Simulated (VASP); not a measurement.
**Optical-spectrum calculation, with input and output: ZrN (part 3 of 3)**

The same run, continued: ZrN (Fm-3m, 2 atoms in the cell); Kohn-Sham DFT of a periodic cell, PBE, VASP PAW PBE potentials, recommended, no spin polarisation (VASP 6.6.1); cutoff 520 eV, 28×28×28 k-mesh, fermi-dirac of 0.05 eV. The structure was built on a prototype by a generator; it need not be a known phase.

Geometry of the input (Å; fractional positions):
```
0.0000  2.2875  2.2875
2.2875  0.0000  2.2875
2.2875  2.2875  0.0000
Zr 0.0000  0.0000  0.0000
N  0.5000  0.5000  0.5000
```

Parts of OUTCAR, continued:
```
  frequency dependent IMAGINARY DIELECTRIC FUNCTION (independent particle, no local field effects) current-current
     E(ev)      X         Y         Z        XY        YZ        ZX
  --------------------------------------------------------------------------------------------------------------
     0.00000    77.49106    77.49106    77.49106    -0.00000    -0.00000     0.00000
     1.28378     1.22316     1.22316     1.22316    -0.00000     0.00000    -0.00000
     2.56757     1.18310     1.18310     1.18310    -0.00000     0.00000    -0.00000
     3.85135     2.36513     2.36513     2.36513    -0.00000    -0.00000     0.00000
     5.13513     7.15106     7.15106     7.15106    -0.00000    -0.00000     0.00000
     6.41891     8.56833     8.56833     8.56833    -0.00000    -0.00000     0.00000
     7.70270     8.76846     8.76846     8.76846     0.00000     0.00000    -0.00000
     8.98648     8.02004     8.02004     8.02004    -0.00000    -0.00000     0.00000
    10.27026     4.54650     4.54650     4.54650    -0.00000     0.00000    -0.00000
    11.55404     1.88149     1.88149     1.88149    -0.00000     0.00000     0.00000
    12.83783     0.91422     0.91422     0.91422    -0.00000    -0.00000     0.00000
    14.12161     0.95855     0.95855     0.95855    -0.00000     0.00000    -0.00000
    15.40539     1.31187     1.31187     1.31187     0.00000     0.00000    -0.00000
    16.68917     1.65794     1.65794     1.65794     0.00000     0.00000    -0.00000
    17.97296     1.50195     1.50195     1.50195    -0.00000    -0.00000     0.00000
    19.25674     1.20314     1.20314     1.20314    -0.00000    -0.00000    -0.00000
    20.54052     0.69099     0.69099     0.69099     0.00000    -0.00000     0.00000
    21.82431     0.53510     0.53510     0.53510     0.00000    -0.00000    -0.00000
    23.10809     0.49150     0.49150     0.49150    -0.00000     0.00000    -0.00000
    24.39187     0.43701     0.43701     0.43701     0.00000     0.00000    -0.00000
    25.67565     0.34939     0.34939     0.34939    -0.00000    -0.00000     0.00000
    26.95944     0.59757     0.59757     0.59757    -0.00000    -0.00000    -0.00000
    28.24322     1.36940     1.36940     1.36940     0.00000     0.00000     0.00000
    29.52700     1.70165     1.70165     1.70165     0.00000     0.00000     0.00000
    30.81078     2.46714     2.46714     2.46714    -0.00000     0.00000    -0.00000
    32.09457     2.14921     2.14921     2.14921     0.00000     0.00000    -0.00000
    33.37835     1.02502     1.02502     1.02502    -0.00000    -0.00000     0.00000
    34.66213     0.65522     0.65522     0.65522    -0.00000     0.00000     0.00000
    35.94591     0.33005     0.33005     0.33005    -0.00000    -0.00000     0.00000
    37.22970     0.24184     0.24184     0.24184     0.00000     0.00000     0.00000
    38.51348     0.27395     0.27395     0.27395     0.00000     0.00000     0.00000
    39.79726     0.35480     0.35480     0.35480    -0.00000    -0.00000     0.00000
    41.08105     0.31412     0.31412     0.31412     0.00000    -0.00000     0.00000
    42.36483     0.15531     0.15531     0.15531     0.00000     0.00000    -0.00000
    43.64861     0.13055     0.13055     0.13055    -0.00000    -0.00000    -0.00000
    44.93239     0.09320     0.09320     0.09320     0.00000    -0.00000    -0.00000
    46.21618     0.14211     0.14211     0.14211     0.00000     0.00000    -0.00000
    47.49996     0.10705     0.10705     0.10705    -0.00000    -0.00000     0.00000
    48.78374     0.08943     0.08943     0.08943    -0.00000     0.00000    -0.00000
    50.06752     0.07539     0.07539     0.07539    -0.00000     0.00000    -0.00000
    51.35131     0.06499     0.06499     0.06499     0.00000     0.00000     0.00000
    52.63509     0.07151     0.07151     0.07151    -0.00000     0.00000     0.00000
    53.91887     0.10308     0.10308     0.10308    -0.00000     0.00000     0.00000
    55.20266     0.07902     0.07902     0.07902     0.00000     0.00000    -0.00000
    56.48644     0.06142     0.06142     0.06142    -0.00000    -0.00000     0.00000
    57.77022     0.03622     0.03622     0.03622     0.00000    -0.00000     0.00000
    59.05400     0.03028     0.03028     0.03028    -0.00000    -0.00000     0.00000
    60.33779     0.02072     0.02072     0.02072     0.00000     0.00000     0.00000
    61.62157     0.01734     0.01734     0.01734    -0.00000    -0.00000    -0.00000
    62.90535     0.01903     0.01903     0.01903     0.00000     0.00000    -0.00000
    64.18913     0.02238     0.02238     0.02238    -0.00000    -0.00000     0.00000
    65.47292     0.02239     0.02239     0.02239    -0.00000    -0.00000     0.00000
    66.75670     0.01776     0.01776     0.01776     0.00000    -0.00000     0.00000
    68.04048     0.01432     0.01432     0.01432     0.00000     0.00000    -0.00000
    69.32426     0.01100     0.01100     0.01100    -0.00000     0.00000     0.00000
    70.60805     0.00776     0.00776     0.00776    -0.00000    -0.00000    -0.00000
    71.89183     0.00614     0.00614     0.00614     0.00000    -0.00000    -0.00000
    73.17561     0.00584     0.00584     0.00584     0.00000    -0.00000    -0.00000
    74.45940     0.00598     0.00598     0.00598     0.00000     0.00000    -0.00000
    75.74318     0.00942     0.00942     0.00942     0.00000    -0.00000    -0.00000
    77.02696     0.00749     0.00749     0.00749     0.00000     0.00000    -0.00000
    78.31074     0.00631     0.00631     0.00631    -0.00000    -0.00000     0.00000
    79.59453     0.00599     0.00599     0.00599    -0.00000    -0.00000    -0.00000
    80.87831     0.00744     0.00744     0.00744    -0.00000    -0.00000     0.00000
    82.16209     0.00825     0.00825     0.00825    -0.00000    -0.00000     0.00000
    83.44587     0.00382     0.00382     0.00382     0.00000    -0.00000     0.00000
    84.72966     0.00162     0.00162     0.00162    -0.00000    -0.00000     0.00000
    86.01344     0.00122     0.00122     0.00122    -0.00000    -0.00000    -0.00000
    87.29722     0.00136     0.00136     0.00136     0.00000     0.00000    -0.00000
    88.58100     0.00153     0.00153     0.00153     0.00000     0.00000    -0.00000
    89.86479     0.00144     0.00144     0.00144     0.00000    -0.00000     0.00000
    91.14857     0.00166     0.00166     0.00166     0.00000    -0.00000    -0.00000
    92.43235     0.00092     0.00092     0.00092    -0.00000    -0.00000     0.00000
    93.71614     0.00082     0.00082     0.00082     0.00000    -0.00000     0.00000
    94.99992     0.00098     0.00098     0.00098     0.00000    -0.00000    -0.00000
    96.28370     0.00104     0.00104     0.00104    -0.00000    -0.00000     0.00000
    97.56748     0.00078     0.00078     0.00078     0.00000    -0.00000     0.00000
    98.85127     0.00093     0.00093     0.00093    -0.00000    -0.00000     0.00000
   100.13505     0.00082     0.00082     0.00082    -0.00000     0.00000    -0.00000
   101.41883     0.00085     0.00085     0.00085    -0.00000    -0.00000     0.00000
   102.70261     0.00088     0.00088     0.00088    -0.00000    -0.00000     0.00000
   103.98640     0.00096     0.00096     0.00096    -0.00000    -0.00000     0.00000
   105.27018     0.00045     0.00045     0.00045    -0.00000     0.00000    -0.00000
   106.55396     0.00009     0.00009     0.00009    -0.00000    -0.00000     0.00000
   107.83774     0.00002     0.00002     0.00002    -0.00000     0.00000     0.00000
   109.12153     0.00002     0.00002     0.00002    -0.00000    -0.00000     0.00000
   110.40531     0.00001     0.00001     0.00001    -0.00000    -0.00000     0.00000
   111.68909     0.00001     0.00001     0.00001    -0.00000    -0.00000     0.00000
   112.97288     0.00001     0.00001     0.00001    -0.00000    -0.00000     0.00000
   114.25666     0.00001     0.00001     0.00001    -0.00000     0.00000    -0.00000
   115.54044     0.00001     0.00001     0.00001    -0.00000     0.00000    -0.00000
   116.82422     0.00001     0.00001     0.00001    -0.00000     0.00000    -0.00000
   118.10801     0.00001     0.00001     0.00001    -0.00000     0.00000    -0.00000
   119.39179     0.00001     0.00001     0.00001    -0.00000     0.00000    -0.00000
   120.67557     0.00001     0.00001     0.00001    -0.00000     0.00000    -0.00000
   121.95935     0.00001     0.00001     0.00001    -0.00000     0.00000    -0.00000
   123.24314     0.00001     0.00001     0.00001    -0.00000     0.00000    -0.00000
   124.52692     0.00001     0.00001     0.00001    -0.00000     0.00000    -0.00000
   125.81070     0.00001     0.00001     0.00001    -0.00000     0.00000    -0.00000
   127.09448     0.00000     0.00000     0.00000    -0.00000     0.00000    -0.00000

  frequency dependent      REAL DIELECTRIC FUNCTION (independent particle, no local field effects) current-current
     E(ev)        X           Y           Z          XY          YZ          ZX
  --------------------------------------------------------------------------------------------------------------
     0.00000   -15.72260   -15.72260   -15.72260     0.00000     0.00000    -0.00000
     1.28378     6.66042     6.66042     6.66042     0.00000     0.00000     0.00000
     2.56757     7.73582     7.73582     7.73582    -0.00000     0.00000     0.00000
     3.85135     8.84490     8.84490     8.84490    -0.00000    -0.00000     0.00000
     5.13513     8.83824     8.83824     8.83824     0.00000     0.00000     0.00000
     6.41891     4.70685     4.70685     4.70685     0.00000     0.00000    -0.00000
     7.70270     2.49324     2.49324     2.49324     0.00000     0.00000    -0.00000
     8.98648    -0.21661    -0.21661    -0.21661    -0.00000    -0.00000    -0.00000
    10.27026    -3.15261    -3.15261    -3.15261     0.00000     0.00000     0.00000
    11.55404    -2.61123    -2.61123    -2.61123     0.00000    -0.00000    -0.00000
    12.83783    -0.82987    -0.82987    -0.82987    -0.00000    -0.00000     0.00000
    14.12161     0.24951     0.24951     0.24951     0.00000     0.00000    -0.00000
    15.40539     0.58997     0.58997     0.58997    -0.00000    -0.00000     0.00000
    16.68917     0.43868     0.43868     0.43868     0.00000     0.00000    -0.00000
    17.97296     0.14476     0.14476     0.14476    -0.00000    -0.00000     0.00000
    19.25674     0.11701     0.11701     0.11701     0.00000    -0.00000     0.00000
    20.54052     0.06067     0.06067     0.06067    -0.00000     0.00000    -0.00000
    21.82431     0.44261     0.44261     0.44261     0.00000     0.00000    -0.00000
    23.10809     0.76743     0.76743     0.76743    -0.00000     0.00000    -0.00000
    24.39187     0.83498     0.83498     0.83498     0.00000    -0.00000    -0.00000
    25.67565     1.27232     1.27232     1.27232     0.00000    -0.00000     0.00000
    26.95944     1.69146     1.69146     1.69146    -0.00000    -0.00000     0.00000
    28.24322     1.47139     1.47139     1.47139     0.00000     0.00000    -0.00000
    29.52700     1.46921     1.46921     1.46921     0.00000     0.00000    -0.00000
    30.81078     0.77633     0.77633     0.77633     0.00000     0.00000    -0.00000
    32.09457    -0.47166    -0.47166    -0.47166    -0.00000    -0.00000     0.00000
    33.37835    -0.64779    -0.64779    -0.64779    -0.00000     0.00000     0.00000
    34.66213    -0.34843    -0.34843    -0.34843     0.00000     0.00000    -0.00000
    35.94591    -0.12438    -0.12438    -0.12438    -0.00000    -0.00000     0.00000
    37.22970     0.11613     0.11613     0.11613    -0.00000    -0.00000     0.00000
    38.51348     0.35221     0.35221     0.35221     0.00000    -0.00000    -0.00000
    39.79726     0.29552     0.29552     0.29552    -0.00000    -0.00000    -0.00000
    41.08105     0.21501     0.21501     0.21501    -0.00000     0.00000     0.00000
    42.36483     0.29990     0.29990     0.29990    -0.00000    -0.00000     0.00000
    43.64861     0.40254     0.40254     0.40254     0.00000     0.00000     0.00000
    44.93239     0.46455     0.46455     0.46455     0.00000     0.00000     0.00000
    46.21618     0.51883     0.51883     0.51883     0.00000     0.00000     0.00000
    47.49996     0.52502     0.52502     0.52502     0.00000     0.00000     0.00000
    48.78374     0.54917     0.54917     0.54917     0.00000    -0.00000     0.00000
    50.06752     0.58626     0.58626     0.58626    -0.00000    -0.00000     0.00000
    51.35131     0.62438     0.62438     0.62438     0.00000     0.00000     0.00000
    52.63509     0.66867     0.66867     0.66867     0.00000     0.00000    -0.00000
    53.91887     0.65746     0.65746     0.65746     0.00000    -0.00000     0.00000
    55.20266     0.64712     0.64712     0.64712     0.00000    -0.00000     0.00000
    56.48644     0.66099     0.66099     0.66099     0.00000    -0.00000     0.00000
    57.77022     0.67949     0.67949     0.67949     0.00000    -0.00000     0.00000
    59.05400     0.69930     0.69930     0.69930     0.00000    -0.00000     0.00000
    60.33779     0.71970     0.71970     0.71970     0.00000     0.00000     0.00000
    61.62157     0.74069     0.74069     0.74069     0.00000    -0.00000     0.00000
    62.90535     0.75659     0.75659     0.75659     0.00000    -0.00000     0.00000
    64.18913     0.77171     0.77171     0.77171     0.00000     0.00000    -0.00000
    65.47292     0.77013     0.77013     0.77013     0.00000    -0.00000     0.00000
    66.75670     0.78148     0.78148     0.78148     0.00000    -0.00000     0.00000
    68.04048     0.79232     0.79232     0.79232     0.00000    -0.00000     0.00000
    69.32426     0.79949     0.79949     0.79949     0.00000    -0.00000     0.00000
    70.60805     0.80882     0.80882     0.80882     0.00000    -0.00000     0.00000
    71.89183     0.82109     0.82109     0.82109     0.00000    -0.00000     0.00000
    73.17561     0.82865     0.82865     0.82865     0.00000    -0.00000     0.00000
    74.45940     0.83717     0.83717     0.83717     0.00000     0.00000     0.00000
    75.74318     0.84254     0.84254     0.84254     0.00000    -0.00000     0.00000
    77.02696     0.84677     0.84677     0.84677     0.00000    -0.00000     0.00000
    78.31074     0.85154     0.85154     0.85154     0.00000     0.00000     0.00000
    79.59453     0.85901     0.85901     0.85901     0.00000    -0.00000     0.00000
    80.87831     0.86310     0.86310     0.86310     0.00000    -0.00000     0.00000
    82.16209     0.86422     0.86422     0.86422     0.00000    -0.00000     0.00000
    83.44587     0.86828     0.86828     0.86828     0.00000    -0.00000     0.00000
    84.72966     0.87399     0.87399     0.87399     0.00000     0.00000     0.00000
    86.01344     0.87945     0.87945     0.87945     0.00000     0.00000     0.00000
    87.29722     0.88422     0.88422     0.88422     0.00000    -0.00000     0.00000
    88.58100     0.88784     0.88784     0.88784     0.00000    -0.00000     0.00000
    89.86479     0.89180     0.89180     0.89180     0.00000    -0.00000     0.00000
    91.14857     0.89458     0.89458     0.89458     0.00000     0.00000     0.00000
    92.43235     0.89802     0.89802     0.89802     0.00000    -0.00000     0.00000
    93.71614     0.90158     0.90158     0.90158     0.00000     0.00000     0.00000
    94.99992     0.90482     0.90482     0.90482     0.00000    -0.00000     0.00000
    96.28370     0.90700     0.90700     0.90700     0.00000     0.00000     0.00000
    97.56748     0.90996     0.90996     0.90996     0.00000     0.00000     0.00000
    98.85127     0.91257     0.91257     0.91257     0.00000     0.00000     0.00000
   100.13505     0.91478     0.91478     0.91478     0.00000    -0.00000     0.00000
   101.41883     0.91731     0.91731     0.91731     0.00000    -0.00000     0.00000
   102.70261     0.91942     0.91942     0.91942     0.00000     0.00000     0.00000
   103.98640     0.92120     0.92120     0.92120     0.00000    -0.00000     0.00000
   105.27018     0.92311     0.92311     0.92311     0.00000     0.00000     0.00000
   106.55396     0.92534     0.92534     0.92534     0.00000     0.00000     0.00000
   107.83774     0.92745     0.92745     0.92745     0.00000    -0.00000     0.00000
   109.12153     0.92939     0.92939     0.92939     0.00000    -0.00000     0.00000
   110.40531     0.93122     0.93122     0.93122     0.00000    -0.00000     0.00000
   111.68909     0.93297     0.93297     0.93297     0.00000    -0.00000     0.00000
   112.97288     0.93463     0.93463     0.93463     0.00000    -0.00000     0.00000
   114.25666     0.93623     0.93623     0.93623     0.00000    -0.00000     0.00000
   115.54044     0.93776     0.93776     0.93776     0.00000    -0.00000     0.00000
   116.82422     0.93923     0.93923     0.93923     0.00000    -0.00000     0.00000
   118.10801     0.94065     0.94065     0.94065     0.00000    -0.00000     0.00000
   119.39179     0.94202     0.94202     0.94202     0.00000    -0.00000     0.00000
   120.67557     0.94334     0.94334     0.94334     0.00000    -0.00000     0.00000
   121.95935     0.94461     0.94461     0.94461     0.00000    -0.00000     0.00000
   123.24314     0.94583     0.94583     0.94583     0.00000    -0.00000     0.00000
   124.52692     0.94702     0.94702     0.94702     0.00000    -0.00000     0.00000
   125.81070     0.94816     0.94816     0.94816     0.00000    -0.00000     0.00000
   127.09448     0.94927     0.94927     0.94927     0.00000    -0.00000     0.00000
```

CONTCAR:
```
ZrN
   1.00000000000000
     0.0000000000000000    2.2875000000000001    2.2875000000000001
     2.2875000000000001    0.0000000000000000    2.2875000000000001
     2.2875000000000001    2.2875000000000001    0.0000000000000000
  Zr              N
     1     1
Direct
     0.0000000000000000    0.0000000000000000    0.0000000000000000
     0.5000000000000000    0.5000000000000000    0.5000000000000000

  0.00000000E+00  0.00000000E+00  0.00000000E+00
  0.00000000E+00  0.00000000E+00  0.00000000E+00
```

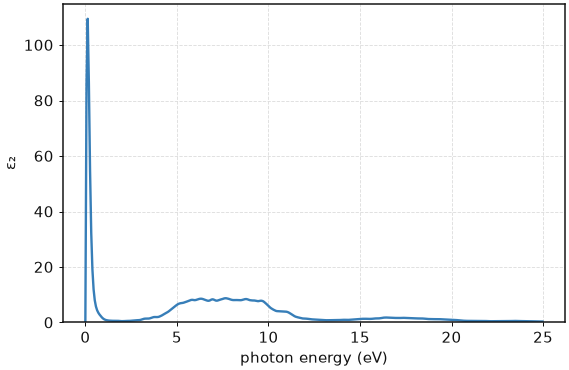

**Figure 1.** Imaginary part of the dielectric function (first component that the program prints). The highest peak, 109.4, lies at 0.13 eV.

Results in brief:

| quantity | value |
| --- | --- |
| outcome | converged |
| space group (tolerance 0.01 Å) | Fm-3m (225) |
| electrons treated | 17 |
| free energy | −20.3687 eV |
| Fermi energy of the self-consistent step | 12.063 eV |
| gap on the k-point mesh | none (metallic) |
| pressure | 3.57 GPa |
| largest force (length of the vector) | under 0.001 eV/Å |
| hardware | 1 thread of Intel Xeon (Granite Rapids), 64 GiB of memory available, shared host |
| wall time | 2.7 min |
| peak memory | 0.89 GiB |

The cell holds an odd number of electrons but the run has no spin polarisation.
